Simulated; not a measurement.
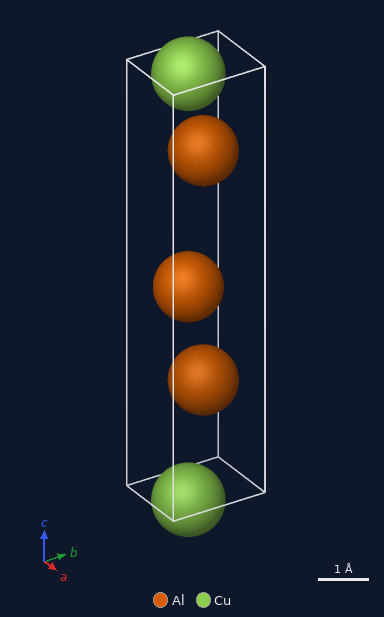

Drawn in the spheres-only manner and seen slightly off an axis. The wireframe shows the simulation cell.

Input for the calculation:
```yaml
crystal:
  lattice:
    - [2.817254309, 0.0, 0.0]
    - [-1.4086271545, 2.4398138005, 0.0]
    - [0.0, 0.0, 8.8516003024]
  atoms:
    - { symbol: Al, position: [0.6666666667, 0.3333333333, 0.5] }
    - { symbol: Al, position: [0.3333333333, 0.6666666667, 0.2310363042] }
    - { symbol: Al, position: [0.3333333333, 0.6666666667, 0.7689636958] }
    - { symbol: Cu, position: [0.6666666667, 0.3333333333, 0.0] }
basis:
  ecutwfc: 420
kpoints:
  mp_grid: { grid: [18, 18, 6] }
  band_path:
    path:
      - [[0.0, 0.0, 0.0], [0.5, 0.0, 0.0], [0.33333333, 0.33333333, 0.0], [0.0, 0.0, 0.0], [0.0, 0.0, 0.5], [0.5, 0.0, 0.5], [0.33333333, 0.33333333, 0.5], [0.0, 0.0, 0.5]]
      - [[0.5, 0.0, 0.5], [0.5, 0.0, 0.0]]
      - [[0.33333333, 0.33333333, 0.5], [0.33333333, 0.33333333, 0.0]]
    npoints: 14
hamiltonian:
  xc: pbe
scf:
  occupations: { method: gaussian, width: 0.1 }
  n_extra_bands: 10
output:
  forces: true
  stress: true
  eigenvalues: true
  populations: true
  dos: { projected: true, de: 0.02, nscf_kmesh: { grid: [22, 22, 8] } }
  bader: true
  write_density: true
  write_potential: true
  elf: true
  volumetric_format: npy
```
Run as:
```sh
dft run input.yaml --threads 1 --pin off --max-ram 2560MiB --backend cpu --events-out ev --progress --plain --runs-dir out
```

Method used: unnamed code, DFT PBE, scalar-relativistic, plane waves, PAW. It ran with a basis cut at 420 eV, an 18×18×6 grid in reciprocal space, Gaussian smearing of 0.1 eV, no spin polarisation.

Question: List the Bader charges.

Answer: Al +0.05 to +0.35 e; Cu -0.75 e.

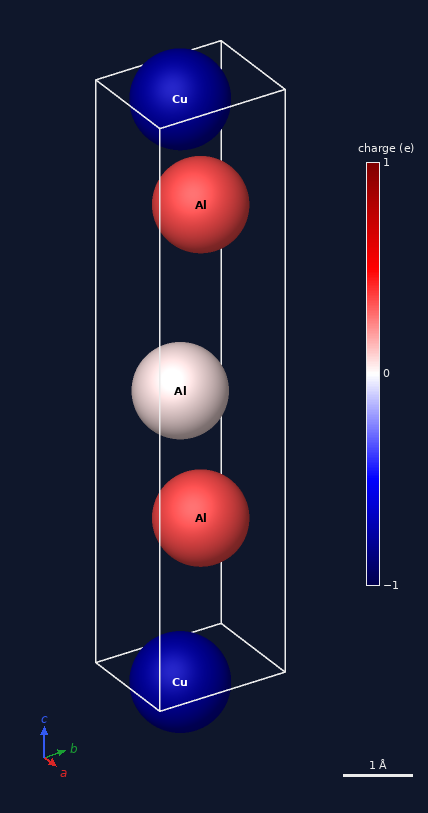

The atoms coloured by those charges.

The model was built from a structure type filled with these elements by a generator (whether the compound takes this form wasn't checked). Earlier steps of the study may have refined or changed the cell and positions. The program was used for an electronic-structure calculation on it.

Cost: the PBE single point behind this (4 atoms in its input) needed 82 s of wall time on one thread of Arm Neoverse V1, with a peak memory of 0.48 GiB. The host was shared, so the time is rough. The program was a development build.
